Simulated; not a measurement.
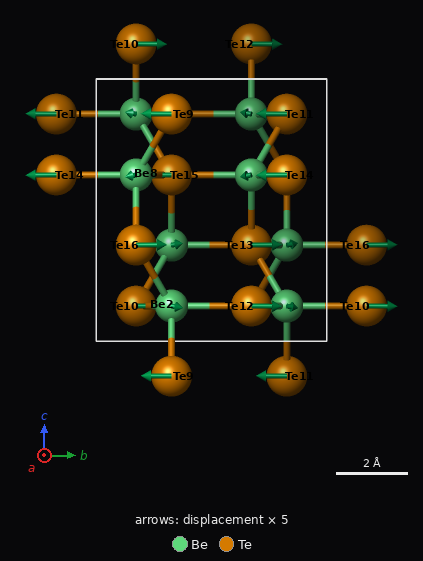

A relaxation of solid BeTe (a generated structure, set up in Pbca) (coarse preliminary run). The starting structure is drawn; green arrows show the displacements (the part carried along by the change of the cell is left out), magnified 5 times.

The picture is a ball-and-stick view of the cell of the calculation, seen along the a axis.

Computed with DFT PBE, scalar-relativistic, plane waves, PAW. (plane-wave cutoff 420 eV; k-point mesh 4 × 4 × 4; occupations gaussian; smearing width 0.1 eV; no spin polarisation; cell and atoms relaxed; force threshold 0.04 eV/Å; at most 70 steps)

Atoms of which element are displaced furthest, and by how much?

Answer. Tellurium: up to 0.18 Å, against 0.07 Å for beryllium.

What did the optimiser do to the structure, and how much energy did it gain?

Answer. The largest moves relative to the cell, 0.18 Å, are those of Te atoms. Largest moves by element: Te 0.18 Å, Be 0.07 Å. Cell: a 6.523 → 6.971 Å (+6.9 %), b 6.540 → 6.833 Å (+4.5 %), c 7.438 → 8.012 Å (+7.7 %). Volume +20.3 %. Near-neighbour distances that change, for instance: Te–Te 3.237 → 3.683 Å, Be–Te 2.264 → 2.477 Å, Be–Te 2.314 → 2.477 Å, Be–Te 2.311 → 2.435 Å. Bond angles that change, for instance: Be–Te–Be 90.0° → 83.9°, Te–Be–Te 90.0° → 96.1°, Be–Te–Be 112.4° → 116.4°. The space group stays Pbca (No. 61). Over 4 accepted moves (5 points after the start) the energy falls by 205 meV per atom. Largest force component: 1.4 eV/Å at the start, 0.0048 eV/Å at the end. Pressure: 15.45 GPa at the start and 0.02 GPa at the end. At 1 point the geometry stayed and the basis and grid were re-selected for the new cell (energy shift of 0.8 meV per atom at most each time).

Cost: the PBE cell relaxation behind this (16 atoms in its input) took 5.2 min of wall time on one thread of Arm Neoverse V1, with a peak memory of 0.95 GiB. Command: `dft run input.yaml --threads 1 --pin off --max-ram 2560MiB --backend cpu --events-out ev --progress --plain --runs-dir out`. The host was shared, and the program was a development build.
